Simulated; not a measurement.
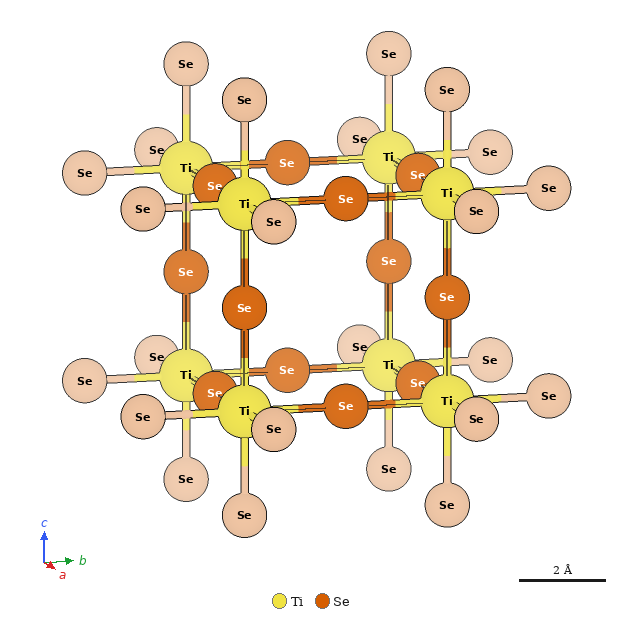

This ball-and-stick model is shown slightly off an axis. The edges of the conventional unit cell are marked. Atoms of adjacent cells appear where they bond to atoms in the box, in fainter colours. Cell: a = 4.95 Å, b = 4.95 Å, c = 4.95 Å, α = 90.00°, β = 90.00°, γ = 90.00°.

Its origin is a random cell made by a generator, so it need not be a real form of the compound. Earlier steps of the study, as a rule a relaxation of our own, may have changed the cell and positions, so they can lie some per cent off the listed ones. It went into a calculation with the program.

Caption:

It has the composition TiSe₃. The structure has Pm-3m (No. 221) symmetry and a primitive cubic lattice. The structure is of the kind named ReO₃ type. The cell has 4 atoms, namely 1 Ti, 3 Se. Around each Ti lie six Se in an octahedral arrangement at about 2.5 Å. About every Se there are two Ti in a linear arrangement at about 2.5 Å. The bonds build a three-dimensional framework.

Method used: DFT PBE, scalar-relativistic, plane waves, PAW. It ran with plane-wave cutoff 420 eV, 10×10×10 k-mesh, Gaussian smearing of 0.1 eV, no spin polarisation.

Does it come out as a metal, or with a gap?

No gap: in this calculation bands cross the Fermi level.

What does a Bader analysis give?

Ti +1.56 e; Se -0.52 e.

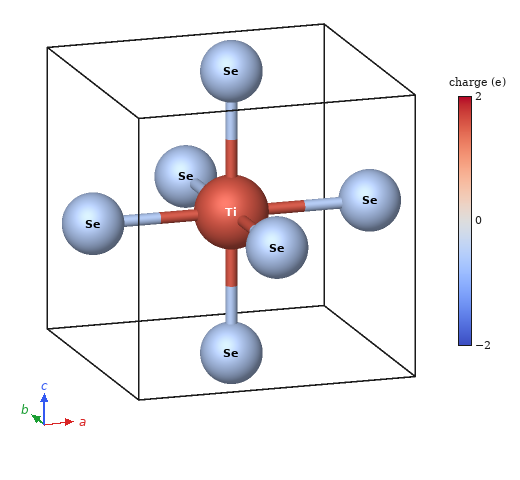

The atoms coloured by those charges. The run's cell of 4 atoms is drawn, so axes and origin can differ from the first picture.

Are forces and stress small enough to call this relaxed?

Yes. All forces vanish to within 0.01 eV/Å. The pressure is 0.0 GPa, close to zero.

Run time: the PBE single point behind this (4 atoms in its input) took 2.1 min of wall time on one thread of Intel Xeon at 2.5 GHz (Skylake/Cascade Lake), with a peak memory of 0.57 GiB. The command was `dft run input.yaml --threads 1 --pin off --max-ram 2560MiB --backend cpu --events-out ev --progress --plain --runs-dir out`. The host was shared, so the time is rough. The program was a development build.
